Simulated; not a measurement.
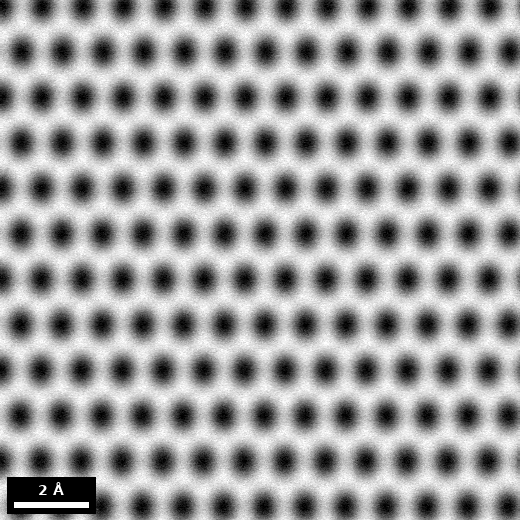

HRTEM-like image of Be (Fd-3m, No. 227) along [210]. Simulated in the weak-phase-object approximation with neutral-atom potentials: 300 kV, Cs = 40 µm, defocus −106 Å (negative is underfocus), defocus spread 8 Å, aperture 1.15 1/Å. Shot noise and a slight drift were added. Model: the geometry relaxed with DFT, PBE, plane waves (420 eV) with PAW, scalar-relativistic; the starting structure was generated, so it need not be a known form of this composition.

Q: Do the atom columns appear dark or bright, and why?

A: Dark. With positive Cs and underfocus sin χ is negative over the pass band, so the strongest columns (Be) come out darker than the background.

Q: What point resolution do these settings give, and which lattice spacings pass?

A: About 0.9 Å (0.66 |Cs|^(1/4) λ^(3/4) with λ = 0.0197 Å). The spacings that carry visible contrast are {400} at 1.22 Å, {422} at 1.00 Å.

Timing: the PBE relaxation behind this (2 atoms in its input) took 9.8 s on one thread of Intel Xeon Platinum 8259CL (Skylake/Cascade Lake). The host was shared with other jobs. The program was a development build.
